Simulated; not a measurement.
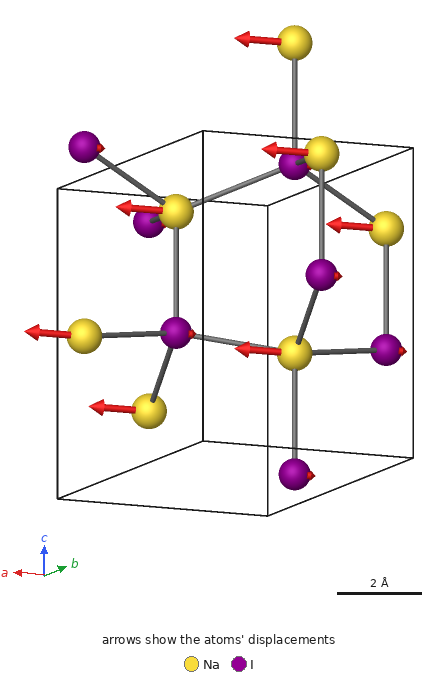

One vibrational mode of solid NaI (a generated structure) at the zone centre. The red arrows give the relative displacements of the atoms. Style: ball-and-stick. Shown: the cell of the calculation, from a free direction.

Level of theory: DFT PBE, scalar-relativistic, plane waves, PAW.

Input
```yaml
crystal:
  lattice:
    - [5.1507519752, 0.0, 0.0]
    - [-2.5753759876, 4.4606820591, 0.0]
    - [0.0, 0.0, 7.9732331536]
  atoms:
    - { symbol: Na, position: [0.3333333333, 0.6666666667, 0.3816083214] }
    - { symbol: Na, position: [0.6666666667, 0.3333333333, 0.8816083214] }
    - { symbol: I, position: [0.3333333333, 0.6666666667, -0.0084733914] }
    - { symbol: I, position: [0.6666666667, 0.3333333333, 0.4915266086] }
basis:
  ecutwfc: 420
kpoints:
  mp_grid: { grid: [6, 6, 4] }
hamiltonian:
  xc: pbe
scf:
  occupations: { method: fixed }
output:
  eigenvalues: true
phonons:
  method: dfpt
  dielectric: true
  rigid_motions: translations
  eigenvectors: true
  qmesh: [2, 2, 1]
  temperatures: { t_max: 1000, t_step: 100 }
  qpath:
    path:
      - [[0.0, 0.0, 0.0], [0.5, 0.0, 0.0], [0.33333333, 0.33333333, 0.0], [0.0, 0.0, 0.0], [0.0, 0.0, 0.5], [0.5, 0.0, 0.5], [0.33333333, 0.33333333, 0.5], [0.0, 0.0, 0.5]]
      - [[0.5, 0.0, 0.5], [0.5, 0.0, 0.0]]
      - [[0.33333333, 0.33333333, 0.5], [0.33333333, 0.33333333, 0.0]]
    npoints: 8
```

Run as
```bash
dft run input.yaml --threads 1 --pin off --max-ram 2048MiB --backend cpu --events-out ev --progress --plain --runs-dir out
```

Frequencies are those without the non-analytic (LO–TO) term.

> Give the symmetry, activity and frequency of this mode.

This is the E₁ mode (doubly degenerate; one member of the set is drawn) at 16.8 meV, optical level 5 of 6, counted from below, infrared- and Raman-active by symmetry. The Na sublattice moves against the I sublattice, along a; it stretches short I–Na bonds (3.10 Å); the kinetic energy is shared as Na 85 %, I 15 %. Its infrared intensity is 5.3 (D/Å)²/amu for the set.

Time and hardware: the PBE phonon run behind this needed 7.2 min on one thread of Arm Neoverse V2, with a peak memory of 1.4 GiB. The host was shared, so the time is rough. The program was a development build.
